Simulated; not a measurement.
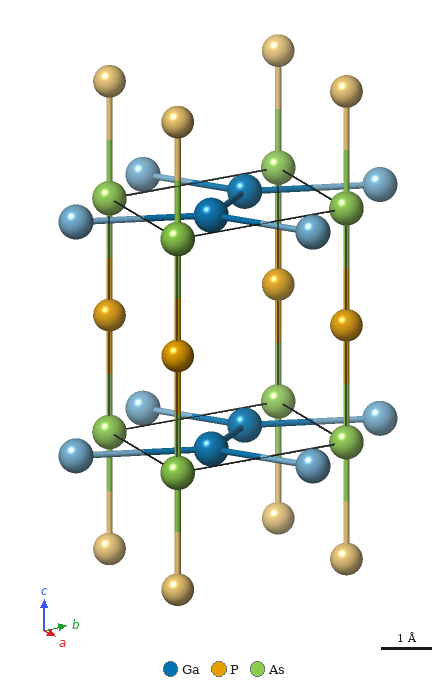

The crystal in a ball-and-stick representation, seen slightly off an axis. One conventional unit cell is framed, with atoms on its boundary repeated. Periodic images bonded to atoms of the box are shown as well, in fainter colours. Cell: a = 4.95 Å, b = 4.95 Å, c = 4.82 Å, α = 90.00°, β = 90.00°, γ = 120.00°.

It derives from a random cell made by a generator, so it need not be a real form of the compound. Earlier steps of the study may have refined or changed the cell and positions. An electronic-structure calculation with the program was run on it.

Caption:

The solid is Ga2AsP. The lattice is primitive hexagonal and the space group P6/mmm (No. 191). Content of the cell: 2 Ga, 1 As, 1 P (Z = 1). P is coordinated by two As in a linear arrangement at about 2.4 Å. Each As atom has two P in a linear arrangement at about 2.4 Å around it.

Method used: unnamed code, DFT PBE, scalar-relativistic, plane waves, PAW. It ran with plane-wave cutoff 420 eV, 12×12×10 k-mesh, Gaussian smearing of 0.1 eV, no spin polarisation.

What is the electronic character?

No gap: in this calculation bands cross the Fermi level.

What are the atomic charges by Bader's partition?

Ga +0.32 e; As -0.19 e; P -0.45 e.

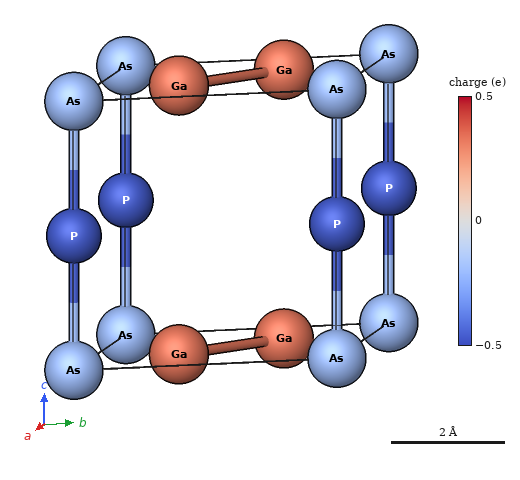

The atoms coloured by those charges. The run's cell of 4 atoms is drawn.

Do the forces and the stress vanish for this geometry?

Yes. All forces vanish to within 0.01 eV/Å. The pressure is 0.0 GPa, close to zero.

The PBE single point behind this (4 atoms in its input) took 94 s (wall time) on one thread of Intel Xeon Platinum 8259CL (Skylake/Cascade Lake), with a peak memory of 0.74 GiB. Launch command: `dft run input.yaml --threads 1 --pin off --max-ram 2560MiB --backend cpu --events-out ev --progress --plain --runs-dir out`. The host was shared, and the program was a development build.
